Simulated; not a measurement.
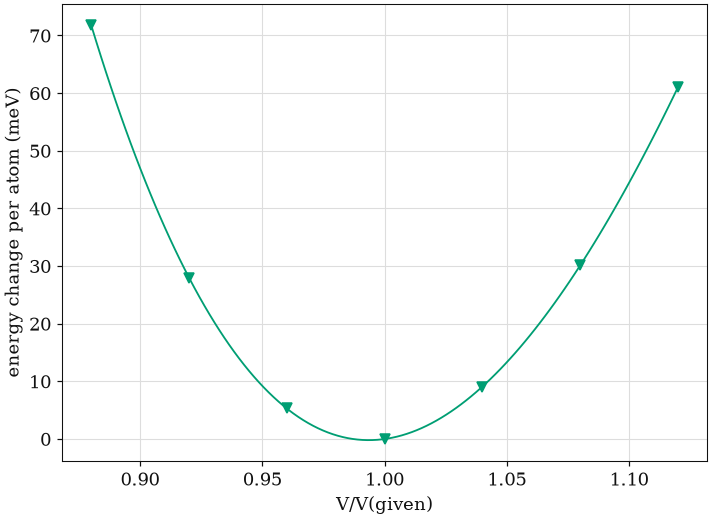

Plotted: energy change per atom against V/V(given) for Ti, space group Pm-3m (No. 221).

Starting cell:
```xyz
1
Lattice="2.6313 0.0000 0.0000 0.0000 2.6313 0.0000 0.0000 0.0000 2.6313" Properties=species:S:1:pos:R:3 pbc="T T T"
Ti    0.0000    0.0000    0.0000
```

How it was computed, with an electronic-structure code: plane-wave DFT, scalar-relativistic PAW made under PBE with cores redone for the functional, no dispersion; the given relaxed cell is scaled uniformly, energy at zero smearing counts from the unscaled cell, pressure at the given Fermi-Dirac smearing is positive in compression. Level: r2SCAN, no spin polarisation.

- wave cutoff: 500 eV
- smearing width: 0.1 eV
- k mesh: 13×13×13

V(given) is 18.22 Å³/atom.

This calculation gives: equilibrium volume 18.10 Å³/atom and bulk modulus 80.9 GPa.

Now the level changes from r2SCAN to PBE, each curve being scaled from that level's own relaxed cell. The second calculation uses wave cutoff 420 eV. What happens?

The equilibrium volume rises from 18.10 to 18.42 Å³/atom (+1.8 %) and the bulk modulus hardly changes (80.9 and 79.9 GPa).

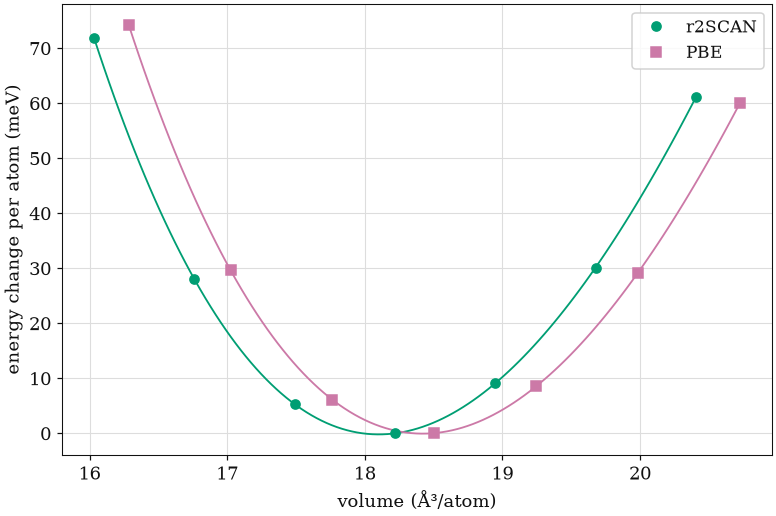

The two results together.

V0 and the bulk modulus come from third-order Birch–Murnaghan fits.

Wall time of the runs: PBE equation of state (7 runs), 1.3 to 2.4 s each; r2SCAN equation of state (7 runs), 3 to 5.9 s each. They ran on one thread of Intel Xeon Platinum 8259CL (Skylake/Cascade Lake). This isn't a like-for-like benchmark. The hosts were shared, so the times are rough. The program was a development build.
